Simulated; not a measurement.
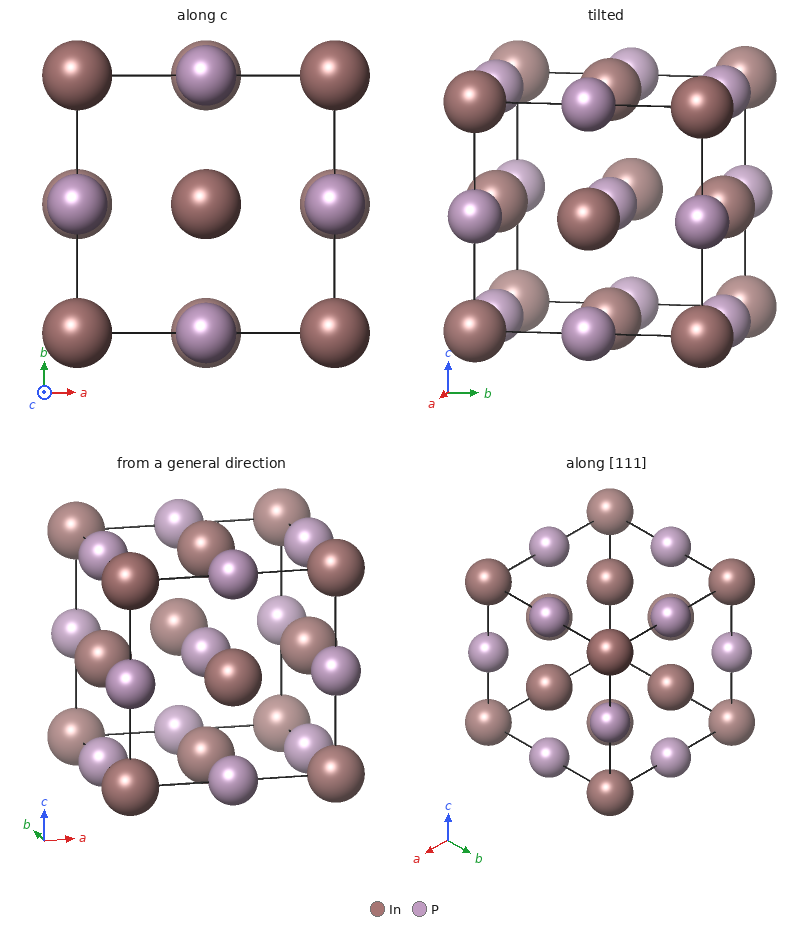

Crystal structure, spheres-only style, seen along the c axis, slightly off an axis, from a general direction and along [111]. The edges of the conventional unit cell are marked.

Q: What is the formula of the compound?

A: InP. The cell holds 4 In, 4 P, counting shared atoms by their share.

Q: Which of the Bravais lattices applies?

A: Face-centred cubic.

Q: State the space group and its number.

A: Fm-3m (No. 225), with In on 4a and P on 4b.

Q: Which known structure type is this?

A: Rock salt (NaCl type).

Provenance: a structure as deposited in the Crystallography Open Database. Earlier steps of the study may have refined or changed the cell and positions. It was the input of a calculation with the program.

Time and hardware: the run behind this (16 atoms in its input) needed 50 s of wall time on one thread (processor not recorded). The program was a development build.
